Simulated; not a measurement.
Co

Input

```
crystal:
  lattice:
    - [0.0, 2.2950692487, 2.2950692487]
    - [2.2950692487, 0.0, 2.2950692487]
    - [2.2950692487, 2.2950692487, 0.0]
  atoms:
    - { symbol: Co, position: [0.125, 0.125, 0.125], spin: 1.7 }
    - { symbol: Co, position: [0.875, 0.875, 0.875], spin: -1.7 }
hamiltonian:
  xc: lda
  pseudopotentials:
    kind: paw
    paw:
      Co: "pseudopotentials/Co.paw"
basis:
  ecutwfc: 420
  fft_grid_basis: typed
kpoints:
  mp_grid: { grid: [13, 13, 13], shift: [0, 0, 0] }
magnetization:
  spin_polarized: true
scf:
  occupations: { method: fermi_dirac, width: 0.05 }
  lower_state_search: "off"
output:
  stress: true
  write_density: true
  write_potential: true
  elf: true
  volumetric_format: npy
```

Below, planes, directions and counts refer to the conventional cell (a = 4.59 Å, b = 4.59 Å, c = 4.59 Å, α = 90.00°, β = 90.00°, γ = 90.00°).

Space group Fd-3m (the run itself found F-43m); set up as Co, diamond; a generated structure, not necessarily the stable one; changed on purpose from its base cell (volume × 0.88); computed pressure about 29 GPa in this cell; the program warned that a starting moment wasn't kept; spin-polarised, but the moments vanished.

Level of theory: DFT, LDA (PW92), plane waves (420 eV) with PAW, scalar-relativistic.

> What can the converged valence pseudo-density and electron localisation function tell about the bonding?

Co–Co (1.99 Å): ρ at the midpoint is about 0.89 e/Å³; the ELF is about 0.25 at the midpoint; no localised pair shows between them.

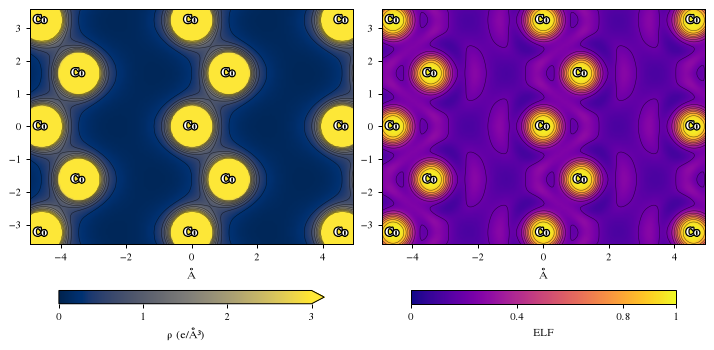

Computed valence pseudo-density and electron localisation function on the (101) plane of the conventional cell, in this order. 

Core electrons are frozen (PAW), and the valence fields are smoothed inside the atomic spheres.

Timing: the run behind this (2 atoms in its input) took 14 s of wall time on 2 threads of Arm Neoverse V1. The host was shared, so the time is rough. The program was a development build.
